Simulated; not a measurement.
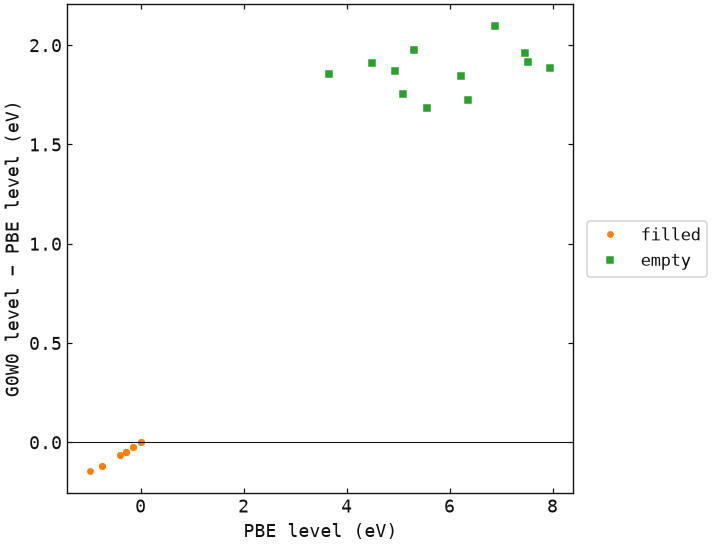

Change of each level from PBE to G0W0 against its PBE energy, both sets counted from their own valence top.

System: rocksalt NaI, space group Fm-3m, 2 atoms in the primitive cell, relaxed with r2SCAN; cubic a = 6.459 Å. Starting point: PBE, built-in PAW set, no spin polarisation, no spin-orbit coupling, 4×4×4 k mesh, 420 eV cutoff, fixed occupations. Many-body step: G0W0 with empty bands 109, screening cutoff 80 eV and frequency treatment contour deformation.

Q: What does G0W0 do to the gap?

A: Over the k points that were corrected, the smallest gap goes from 3.66 eV in PBE (direct at Γ) to 5.51 eV in G0W0 (direct at Γ), a change of +1.85 eV (+51 %).

Q: What are the quasiparticle weights at the band edges?

A: The quasiparticle weight (renormalisation factor) lies between 0.79 and 0.83 for the top filled and first empty levels.

Q: Is the correction a rigid shift of the empty levels?

A: Counted from the valence top, the lowest empty level moves by +1.85 eV at Γ, +1.91 eV at X and +1.75 eV at L; over the 6 points that were corrected the shifts run from +1.75 to +1.98 eV: a spread of 0.23 eV on a mean of 1.87 eV, so one scissor shift describes this level only roughly. The top filled level also moves against the valence top, by −0.12 eV at X.

```csv
k point,PBE direct gap (eV),G0W0 direct gap (eV)
Γ,3.66,5.51
X,5.25,7.29
L,5.38,7.18
```

The k mesh is coarse (spacing up to 0.42 Å⁻¹), so the values aren't converged. Spin-orbit coupling is left out, which matters for I. Bands, cutoffs and mesh are finite, so these values aren't at the basis limit.

Timing: the run behind this (2 atoms in its input) needed 5.9 s on 2 threads of Intel Xeon Platinum 8488C (Sapphire Rapids). The command was `dft run input.yaml --threads 2 --pin off --max-ram 3686MiB --backend cpu --events-out ev --progress --plain --runs-dir out`. The host was shared, and the program was a development build.
